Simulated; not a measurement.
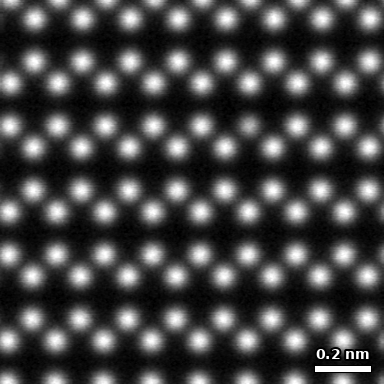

HAADF-like image of Si (P6_3/mmc, No. 194) along [201]. Simulation: incoherent imaging, intensity Z^1.7 per atom, probe width 0.59 Å, thin sample. The probe carries 25 % of its weight in a tail 2.5 times as wide. The display is stretched by a gamma of 0.8; percentages refer to the linear signal. Shot noise and a slight drift were added.

The sample is 3 repeats (21.3 Å) thick. One point defect was put into the perfect crystal, without relaxing the atoms around it. Brightness is counted from the darkest point of the image. Host structure: coordinates from a relaxation with DFT, revPBE, plane waves (420 eV) with PAW, scalar-relativistic; the starting structure was generated, so it need not be a known form of this composition.

Where is the defect (in Å from the left and the top edge), and what does its contrast suggest?

Answer. At about 9 Å from the left and 5 Å from the top. The column is dimmer, which points to a vacancy or a lighter atom. The column holds 3 atoms (Si) through the sample, and one Si atom is missing, so its peak drops to about 65 % of that of its equals.

The revPBE relaxation behind this (2 atoms in its input) took 4.4 s of wall time on 2 threads of Arm Neoverse V2. The command was `dft run input.yaml --threads 2 --pin off --max-ram 5120MiB --backend cpu --events-out ev --progress --plain --runs-dir out`. The host was shared, and the program was a development build.
